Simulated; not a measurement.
Geometry relaxation, with input and output: Ge

Ge (1 atom in the cell), computed with DFT, PBE, PAW with the program's default frozen-core files, scalar-relativistic, no spin polarisation.

Its volume is 0.88 times that of the source entry. It belongs to a series of runs on one base structure; here: shape and atoms relaxed at 0.88 of the volume. Figures and captions count atoms from 1; the log counts them from 0 in places.

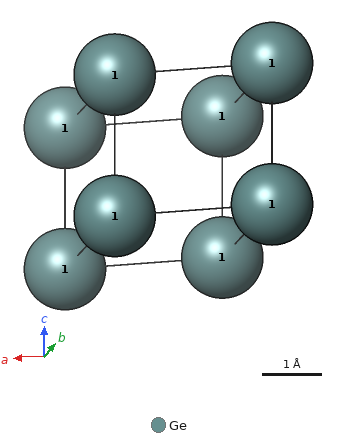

The starting structure (spheres-only view of the cell of the calculation, seen at an oblique angle; atoms are numbered from 1 in the order of the input).

**Input file**
```yaml
crystal:
  lattice:
    - [2.7599846309, 0.0, 0.0]
    - [-1.3799923154, 2.3902168044, 0.0]
    - [0.0, 0.0, 2.5865281028]
  atoms:
    - { symbol: Ge, position: [0.0, 0.0, 0.0] }
kpoints:
  mp_grid: { grid: [17, 17, 15] }
scf:
  occupations: { method: fermi_dirac, width: 0.1 }
hamiltonian:
  xc: pbe
  pseudopotentials: { kind: paw }
output:
  forces: true
  stress: true
  write_density: true
  write_potential: true
  elf: true
  volumetric_format: npy
relax:
  f_tol: 0.005
  max_steps: 30
  cell: { stress_tol: 0.06, fix: [volume] }
```

Command:
```bash
dft run input.yaml --threads 1 --pin off --max-ram 2048MiB --backend cpu --events-out ev --progress --plain --runs-dir out
```

**What the program printed**
```
Engine: dft, x86_64-unknown-linux-gnu
Pseudopotentials: kind: paw
Pseudopotential: Ge, paw, valence charge 14, recommended cutoff 420 eV (normal), Ge.paw
Functional definition: PBE
  parameter kappa = 0.804
  parameter beta = 0.06672455060314922
  exchange = pbe_x(kappa = kappa, mu = beta*pi^2/3)
  correlation = pbe_c(beta = beta)
Crystal: 1 atoms, lattice volume = 17.063 Å³
Basis set: ecut = 420 eV, 327 PW (Γ), exchange–correlation on 40×40×36 points (8 copies of the dense FFT grid, shifted against one another)
Bands: 11, of which v1, the nominal top of the filled ones, is band 7 counted from 1 (6 counted from 0)
Symmetry: 24 space group operations
Space group: P6/mmm (ITA 191), of the structure as read, at distance tolerance 2.6e-5 Å
k-points: 264 of 4335
Non-local potential: Ge, projectors of the file, l = 0: 2, l = 1: 2, l = 2: 3, l = 3: 1
PAW form: soft (Blöchl's): semilocal exchange-correlation on the pseudo side does not see the compensation charge
PAW one-centre angular grid: Ge, 590 points (default); XC on 64 Gauss nodes
Initial density: superposition of atomic densities (neutral atoms: chi_scale 0, normalization atom), corrected by the library's trained network
Initial wavefunctions: pseudopotential atomic-orbital guess
Functional: x = pbe(κ = 0.804, μ = 0.2195149727645171), c = pbe(β = 0.06672455060314922)
SCF iter   1: F=—  HF=-4294.673558 eV  |F-HF|=—  |Δ(HF+E_count)|=         —  Δρ=1.17e-3  dr2=1.93e-4  ethr=1.77e-3  ⟨swp⟩=5.1  Hψ=16410  notcnv=0
preconditioner: auto → none  [metal: Δε(μ)=0.005 eV  Ē_g=27.820 eV  σ=0.100 eV  W_gap=0.01  n_scr=8 (ndim 8)  ℏωp=33.6 eV  f_vac=0.000  D(μ)=0.39/eV (n_scr^D=0)  sad-step TF]
SCF iter   2: F=—  HF=-4294.673479 eV  |F-HF|=—  |Δ(HF+E_count)|=   7.91e-5  Δρ=9.49e-4  dr2=1.02e-4  ethr=1.38e-6  ⟨swp⟩=2.0  Hψ=6568  notcnv=0
SCF iter   3: F=—  HF=-4294.673468 eV  |F-HF|=—  |Δ(HF+E_count)|=   1.09e-5  Δρ=2.62e-4  dr2=6.48e-6  ethr=7.29e-7  ⟨swp⟩=2.0  Hψ=4521  notcnv=0
SCF iter   4: F=—  HF=-4294.673491 eV  |F-HF|=—  |Δ(HF+E_count)|=   2.34e-5  Δρ=7.40e-5  dr2=5.90e-7  ethr=4.63e-8  ⟨swp⟩=2.0  Hψ=3410  notcnv=0
iter 5 did not close the SCF: its close was put off for the readings that it lacked (scf_convergence_deferred on its scf_iter line)
SCF iter   5: F=-4294.673491 eV  HF=-4294.673491 eV  |F-HF|=3.20e-8  |Δ(HF+E_count)|=   5.99e-7  Δρ=1.71e-5  dr2=1.99e-8  ethr=4.21e-9  ⟨swp⟩=2.0  Hψ=4727  notcnv=0
SCF iter   6: F=-4294.673491 eV  HF=-4294.673491 eV  |F-HF|=1.03e-9  |Δ(HF+E_count)|=   1.19e-8  Δρ=2.06e-6  dr2=3.23e-10  ethr=1.42e-10  ⟨swp⟩=4.0  Hψ=14316  notcnv=0
SCF 1 converged in 6 iterations: F = -4294.673491 eV  dr2 = 3.23e-10
  greatest PAW one-centre occupation: 0.998 electrons in one spin orbital (limit 2), on the Ge atom at site 0 (counted from 0), in its partial waves of l = 2
relax step   1: F+E_penalty+E_count = -4294.67349053 eV  Δ(F+E_penalty+E_count) = +0.000e0 eV  max|allowed force component| = 0.000e0 eV/Å  Δτ_max = 0.0000 Å  P = +11.327 GPa  Ω = 17.063 Å³  fix = [volume]  reactions: volume +11.327 GPa  (6 SCF iters, dr2 threshold 1.00e-7 eV, accepted)
Initial density: handed on by an earlier stage of this run
Initial wavefunctions: those handed on with the density
iter 1 solved again at ethr=1.31e-9 eV; its pass at ethr=3.10e-3 eV (dr2=1.84e-7 eV) is discarded
SCF iter   1: F=—  HF=-4294.673478 eV  |F-HF|=—  |Δ(HF+E_count)|=         —  Δρ=3.43e-5  dr2=2.32e-7  ethr=1.31e-9  ⟨swp⟩=2.0  Hψ=21432  notcnv=0
preconditioner: auto → none  [metal: Δε(μ)=0.022 eV  Ē_g=27.815 eV  σ=0.100 eV  W_gap=0.06  n_scr=8 (ndim 8)  ℏωp=33.6 eV  f_vac=0.000  D(μ)=0.39/eV (n_scr^D=0)]
SCF iter   2: F=-4294.673497 eV  HF=-4294.673497 eV  |F-HF|=7.00e-9  |Δ(HF+E_count)|=   1.88e-5  Δρ=1.25e-5  dr2=2.51e-8  ethr=3.77e-10  ⟨swp⟩=5.2  Hψ=14822  notcnv=0
SCF 2 converged in 2 iterations: F = -4294.673497 eV  dr2 = 2.51e-8
relax step   2: F+E_penalty+E_count = -4294.67349654 eV  Δ(F+E_penalty+E_count) = -6.004e-6 eV  max|allowed force component| = 0.000e0 eV/Å  Δτ_max = 0.0000 Å  P = +11.327 GPa  Ω = 17.063 Å³  energy of the carried Pulay correction = -1.434e-7 eV  fix = [volume]  reactions: volume +11.327 GPa  (2 SCF iters, dr2 threshold 5.28e-8 eV, accepted)
Initial wavefunctions: pseudopotential atomic-orbital guess (no wavefunctions were taken with the density)
iter 1 solved again at ethr=4.79e-8 eV; its pass at ethr=3.10e-3 eV (dr2=6.71e-6 eV) is discarded
SCF iter   1: F=—  HF=-4294.673478 eV  |F-HF|=—  |Δ(HF+E_count)|=         —  Δρ=1.23e-5  dr2=2.51e-8  ethr=4.79e-8  ⟨swp⟩=2.9  Hψ=23214  notcnv=0
SCF iter   2: F=—  HF=-4294.673497 eV  |F-HF|=—  |Δ(HF+E_count)|=   1.85e-5  Δρ=5.22e-6  dr2=3.18e-9  ethr=1.79e-10  ⟨swp⟩=2.4  Hψ=4534  notcnv=0
SCF iter   3: F=—  HF=-4294.673497 eV  |F-HF|=—  |Δ(HF+E_count)|=  4.45e-10  Δρ=8.14e-7  dr2=4.38e-11  ethr=2.27e-11  ⟨swp⟩=2.2  Hψ=3811  notcnv=0
SCF iter   4: F=-4294.673497 eV  HF=-4294.673497 eV  |F-HF|=9.09e-13  |Δ(HF+E_count)|=  1.64e-11  Δρ=3.54e-7  dr2=7.96e-12  ethr=1.00e-12  ⟨swp⟩=5.0  Hψ=11391  notcnv=0
SCF 3 converged in 4 iterations: F = -4294.673497 eV  dr2 = 7.96e-12
relax step   3: F+E_penalty+E_count = -4294.67349689 eV  Δ(F+E_penalty+E_count) = -3.500e-7 eV  max|allowed force component| = 0.000e0 eV/Å  Δτ_max = 0.0000 Å  P = +11.327 GPa  Ω = 17.063 Å³  fix = [volume]  reactions: volume +11.327 GPa  stress off target by 4.63e-3 GPa on what of the cell is left free  SCF on the basis re-selected at this cell (its energy is not comparable with the rows above)  (4 SCF iters)
```

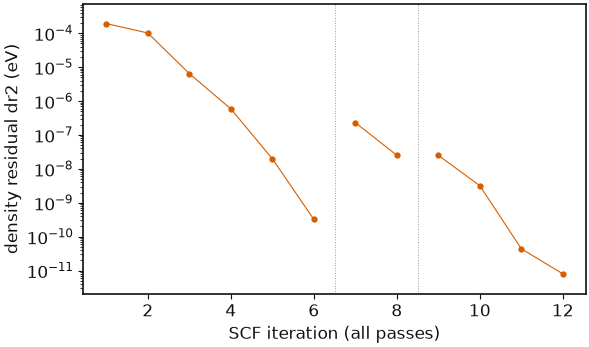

Convergence of the self-consistent field: density residual dr2 against the SCF iteration. The dotted lines part the SCF passes of the relaxation: geometry steps, rejected trials and re-solves on a re-selected basis. The passes take 6, 2 and 4 iterations.

```
basis re-selected at this cell: Δ(F+E_penalty+E_count) = -3.500e-7 eV, ΔP = -0.000 GPa vs the last step (what re-selecting the basis moved, of the pressure what is left beyond the Pulay correction that the steps carried, after the strain that the cell walked since its last selection, with what the two solves' SCF thresholds leave and, on support functions, any second-order correction that the steps lacked; it is no measure of the basis error at this ecutwfc). This SCF's stress stands 4.63e-3 GPa from its target on what of the cell is left free (relax.cell.stress_tol is 6.00e-2 GPa) and its largest allowed force component is 0.00e0 eV/Å (relax.f_tol is 5.00e-3 eV/Å): within both
SCF converged after 4 iterations
Free energy (F): -4294.673497 eV
Harris-Foulkes:  -4294.673497 eV  (|F-HF|=9.09e-13)
Internal energy: -4294.660613 eV  (E = F + TS)
E sigma→0 (E₀):  -4294.667055 eV
Entropy (-TS):   -0.012884 eV (-12.884 meV/atom)
Fermi energy:    12.596179 eV
--- Per-component energies (eV) ---
  E_band       = -93.907944
  E_kinetic    = 112.290396
  E_local      = -2074.847717  (includes V_loc(G=0)·N_el)
  E_nonlocal   = 416.891450
  E_hartree    = 913.326179
  E_xc         = -76.425433
  E_vxc        = -65.711941  (∫ρ·V_xc dr)
  E_paw        = -2017.867591  (= ΣΔE_a)
  E_vpaw       = -309.182702  (= ΣTr[D̂ρ^β])
  E_aug_tail   = 0.000329  (compensation charges beyond the density's cutoff)
  E_ewald      = -1568.028226
  E_smearing   = -0.012884  (= −TS)
  E_closure    = 0.000000  (closes the sum)
  Σ components = -4294.673497   (vs F -4294.673497, Δ=0.00e0)
--- Forces (eV/Å), atoms counted from 1 ---
  atom   1  Ge     0.00000000    -0.00000000     0.00000000
  max |Σ_I F_I| component: 6.57e-32 eV/Å
--- Stress (GPa, compression-positive) ---
       11.329537      -0.000000      -0.000000
        0.000000      11.329537      -0.000000
       -0.000000      -0.000000      11.322591
  P = ⅓ Tr σ = 11.3272 GPa (113.272 kbar)
--- Band table (eV; the first three rows and the last of 264) ---
  k-point 0: bands = ["-12.3399", "-12.2093", "-12.2093", "-12.0150", "-12.0150", "-1.5278", "19.8383", "21.7583", "21.7583", "23.1717", "27.2985"]
  k-point 1: bands = ["-12.3279", "-12.2086", "-12.2086", "-12.0192", "-12.0192", "-1.4302", "18.2953", "21.8569", "21.8569", "24.7050", "27.3842"]
  k-point 2: bands = ["-12.2943", "-12.2068", "-12.2068", "-12.0310", "-12.0310", "-1.1375", "15.8777", "22.1486", "22.1486", "26.7908", "27.6403"]
  k-point 263: bands = ["-12.1981", "-12.1829", "-12.1408", "-12.1065", "-11.9271", "10.0658", "11.5419", "11.7475", "12.8685", "17.4645", "18.5133"]
--- Relaxed structure (2 steps of the walk, 2 accepted, 1 SCFs on fresh bases) ---
  F+E_penalty+E_count = -4294.67349689 eV   max|allowed force component| = 0.000e0 eV/Å   (the final SCF, on the basis selected at the relaxed cell)
  cell:  # Å, volume = 17.0632 Å³
    - [2.7606942272314443, -2.8874968399088807e-11, 1.4170200186348572e-31]
    - [-1.3803471135907157, 2.390831332877918, -1.1368138179029792e-20]
    - [4.127901758640366e-33, -1.2301816647835754e-20, 2.5851986147491326]
  atoms:
    - { symbol: Ge, position: [0.0, 0.0, 0.0] }
```

**File rho_z.tsv**
```
# z_ang	rho[e/angstrom^3]
# format = dft-planar-average/11
# lattice	2.760694227	-0.000000000	0.000000000
# lattice	-1.380347114	2.390831333	-0.000000000
# lattice	0.000000000	-0.000000000	2.585198615
# sites	1
# site	32	0.000000000	0.000000000	0.000000000
0.000000	2.854518e0
0.143622	2.358839e0
0.287244	1.418785e0
0.430866	7.537581e-1
0.574489	4.424719e-1
0.718111	3.046623e-1
0.861733	2.330706e-1
1.005355	1.930734e-1
1.148977	1.705639e-1
1.292599	1.636363e-1
1.436221	1.705639e-1
1.579844	1.930734e-1
1.723466	2.330706e-1
1.867088	3.046623e-1
2.010710	4.424719e-1
2.154332	7.537581e-1
2.297954	1.418785e0
2.441576	2.358839e0
```

**Trajectory as extended XYZ (Å, eV, eV/Å), 3 frames, from step=1 to step=3**
```
1
Lattice="2.7600 0.0000 0.0000 -1.3800 2.3902 0.0000 0.0000 0.0000 2.5865" Properties=species:S:1:pos:R:3:forces:R:3 step=1 energy=-4294.67349 pressure_GPa=11.33
Ge    0.0000    0.0000    0.0000    0.0000   0.0000   0.0000
1
Lattice="2.7607 0.0000 0.0000 -1.3803 2.3908 0.0000 0.0000 0.0000 2.5852" Properties=species:S:1:pos:R:3:forces:R:3 step=2 energy=-4294.67350 pressure_GPa=11.33
Ge    0.0000    0.0000    0.0000    0.0000   0.0000   0.0000
1
Lattice="2.7607 0.0000 0.0000 -1.3803 2.3908 0.0000 0.0000 0.0000 2.5852" Properties=species:S:1:pos:R:3:forces:R:3 step=3 energy=-4294.67350 pressure_GPa=11.33
Ge    0.0000    0.0000    0.0000    0.0000   0.0000   0.0000
```

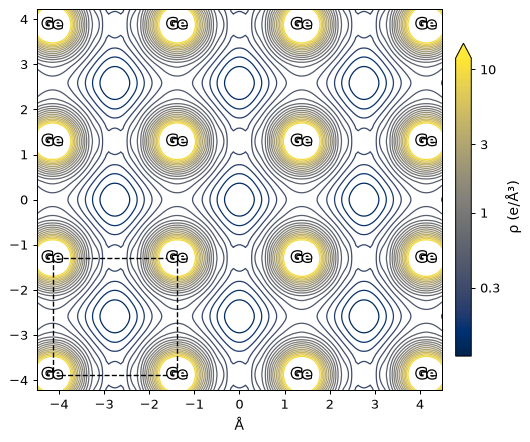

Valence electron density on the (100) plane of the conventional cell. Ge–Ge (2.59 Å): ρ at the midpoint is about 0.38 e/Å³. Ge–Ge (2.76 Å): ρ at the midpoint is about 0.32 e/Å³, with its minimum of 0.26 e/Å³ about 1.6 Å from Ge. Away from the nuclei the density in this plane falls to 0.1 e/Å³ at its lowest. Core electrons are frozen (PAW), so the fields are smoothed inside the atomic spheres.

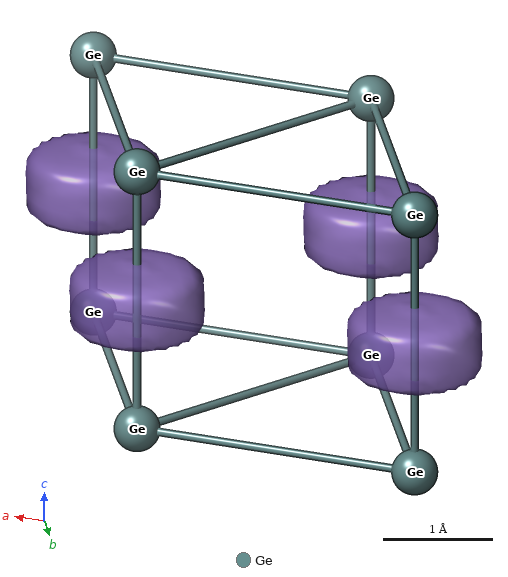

Isosurface of the electron localisation function at 0.5 (purple), seen at an oblique angle. Core shells and regions of very low density are left out. Sticks mark near contacts. The outline is the cell set on symmetry axes. Along the contacts the grid gives the following. Ge–Ge (2.59 Å): the ELF peaks at about 0.70 between the atoms. Ge–Ge (2.76 Å): the ELF is about 0.45 at the midpoint, which marks nearly free electrons, as in a simple metal.

**Results in brief**

```json
{"quantity": "outcome", "value": "converged"}
{"quantity": "space group (tolerance 0.01 Å)", "value": "P6/mmm (191)"}
{"quantity": "electrons treated", "value": "14"}
{"quantity": "free energy", "value": "−4294.6735 eV"}
{"quantity": "Fermi energy", "value": "12.596 eV"}
{"quantity": "pressure", "value": "11.33 GPa"}
{"quantity": "final volume", "value": "17.06 Å³"}
{"quantity": "largest force (length of the vector) at the end", "value": "under 0.001 eV/Å"}
{"quantity": "final cell", "value": "a = 2.761 Å, b = 2.761 Å, c = 2.585 Å, α = 90.00°, β = 90.00°, γ = 120.00°"}
{"quantity": "hardware", "value": "1 thread of Intel Xeon (Granite Rapids), 64 GiB of memory available, shared host"}
{"quantity": "wall time", "value": "4.2 s"}
{"quantity": "peak memory", "value": "0.41 GiB"}
```

The cell is under a pressure of 11.3 GPa at this level, so it is not at its equilibrium volume.
